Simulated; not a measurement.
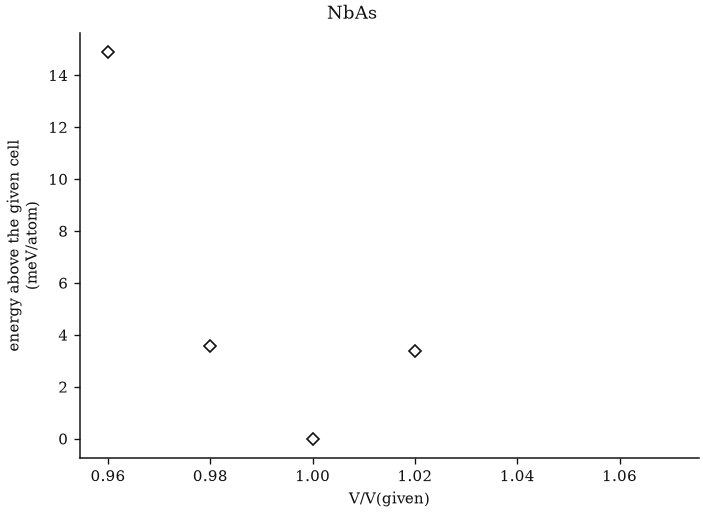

Plotted: energy above the given cell against V/V(given) for NbAs, space group Fm-3m (No. 225) (cell built by us, not taken from a database).

Starting cell:
```xyz
2
Lattice="0.0000 2.6294 2.6294 2.6294 0.0000 2.6294 2.6294 2.6294 0.0000" Properties=species:S:1:pos:R:3 pbc="T T T"
Nb    2.6294    2.6294    2.6294
As    0.0000    0.0000    0.0000
```

Computed with an electronic-structure code: plane-wave density functional theory, PAW datasets, Gaussian smearing 0.05 eV: equation of state, the given cell scaled in volume with shape and atoms relaxed at each volume (as far as symmetry leaves them free); third-order Birch-Murnaghan fit. Level: r2SCAN, no spin polarisation.

- PAW set: soft_2
- wave cutoff: 500 eV
- k mesh: 12×12×12

V(given) is 18.18 Å³/atom.

The points at V/V(given) 1.04 and 1.07 are left out of the plot. What values does the calculation give there?

| V/V(given) | energy above the given cell (meV/atom) |
| --- | --- |
| 1.04 | 12.96 |
| 1.07 | 37.67 |

Cost: 6 of the runs behind this (r2SCAN single point; inputs of 2 atoms) took 4.2 to 18 s of wall time each (median 4.4 s), on 2 threads of Arm Neoverse V2. The hosts were shared, and the program was a development build.
